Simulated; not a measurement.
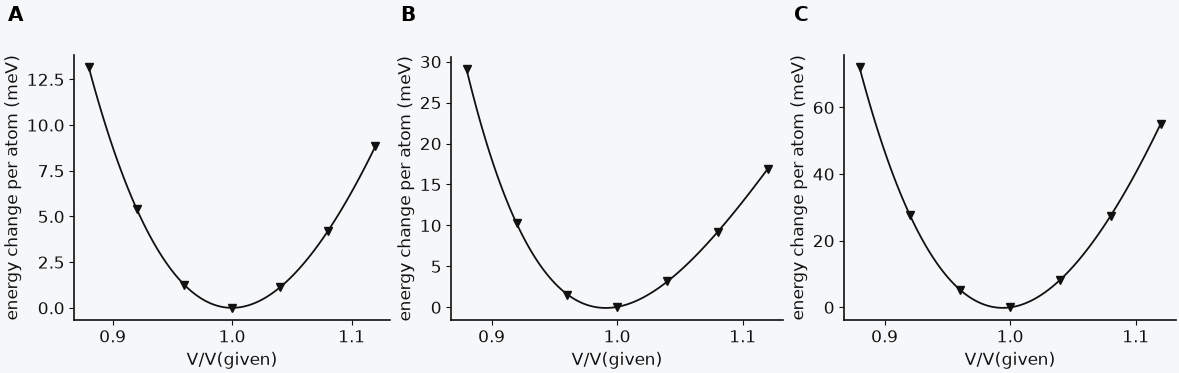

Each panel shows the energy change per atom against V/V(given) for one of these solids: Bi, Im-3m (No. 229), 34.4 Å³/atom; Cd, Fm-3m (No. 225), 26.5 Å³/atom; K, P6_3/mmc (No. 194), 75.9 Å³/atom.

How it was computed, with an electronic-structure code: plane-wave DFT, scalar-relativistic PAW made under PBE with cores redone for the functional, no dispersion; the given relaxed cell is scaled uniformly, energy at zero smearing counts from the unscaled cell, pressure at the given Fermi-Dirac smearing is positive in compression. Level: BLYP, no spin polarisation.

### Which panel belongs to which solid?

A is K (energy change per atom from 0.00 meV to 13.16 meV, V0 75.92 Å³/atom, B0 3.13 GPa); B is Cd (energy change per atom from 0.00 meV to 29.05 meV, V0 26.22 Å³/atom, B0 19.1 GPa); C is Bi (energy change per atom from 0.00 meV to 72.05 meV, V0 34.15 Å³/atom, B0 40.7 GPa).

Time and hardware: 21 timed runs behind this (BLYP equation of state) took 0.87 to 3.7 s of wall time each (median 1.5 s), on 2 threads of Arm Neoverse V1 (where recorded). Some hosts were shared, so the times are rough. The program was a development build.
